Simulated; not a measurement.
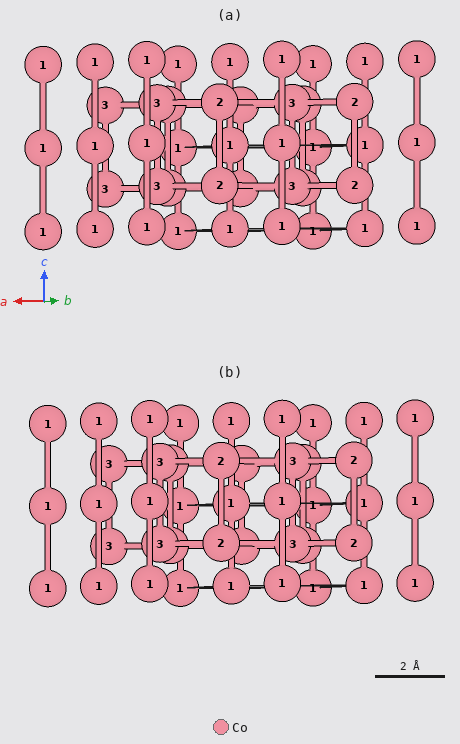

The structure of a crystal of Co (a generated structure, set up in P6/mmm) before (top) and after (bottom) a relaxation, at one scale.

A ball-and-stick model of the cell of the calculation, repeated 2 × 2 × 2 with one cell outlined, seen from a free direction.

Phase: omega (AlB2-type).

Theory: DFT, PBEsol, plane waves (420 eV) with PAW, scalar-relativistic.

The input:
```yaml
crystal:
  lattice:
    - [3.9701439143, 0.0, 0.0]
    - [-1.9850719572, 3.4382454865, 0.0]
    - [0.0, 0.0, 2.4336982195]
  atoms:
    - { symbol: Co, position: [0.0, 0.0, 0.0], spin: 1.7 }
    - { symbol: Co, position: [0.3333333333, 0.6666666667, 0.5], spin: 1.7 }
    - { symbol: Co, position: [0.6666666667, 0.3333333333, 0.5], spin: 1.7 }
hamiltonian:
  xc: pbesol
  pseudopotentials:
    kind: paw
    paw:
      Co: "pseudopotentials/Co.paw"
basis:
  ecutwfc: 420
  fft_grid_basis: typed
kpoints:
  mp_grid: { grid: [9, 9, 13], shift: [0, 0, 0] }
magnetization:
  spin_polarized: true
scf:
  occupations: { method: fermi_dirac, width: 0.05 }
relax:
  max_steps: 60
  f_tol: 0.01
  cell: {}
output:
  write_density: true
  write_potential: true
  elf: true
  volumetric_format: npy
```

Run as
```bash
dft run input.yaml --threads 2 --pin off --max-ram 5120MiB --backend cpu --events-out ev --progress --plain --runs-dir out
```

**What changed between the two?**

No atom moves by more than 0.005 Å relative to the cell. Cell: a = b 3.970 → 3.902 Å (−1.7 %), c 2.434 → 2.404 Å (−1.2 %). Volume −4.6 %. Among the contacts that change: Co2–Co3 2.292 → 2.253 Å, Co1–Co1 2.434 → 2.404 Å. The space group stays P6/mmm (No. 191). The energy falls by 50.3 meV per cell of the calculation in 4 accepted moves (6 points after the start). All forces vanish by symmetry, so only the cell relaxes. The pressure goes from −10.02 to 0.00 GPa. At 2 points the geometry stayed and the basis and grid were re-selected for the new cell (energy shift of 1.6 meV per cell of the calculation at most each time). The program noted that a PAW file was made for another functional than the run's. Cost: 49 s on 2 threads of Arm Neoverse V1, on a shared host, peak memory 0.42 GiB.
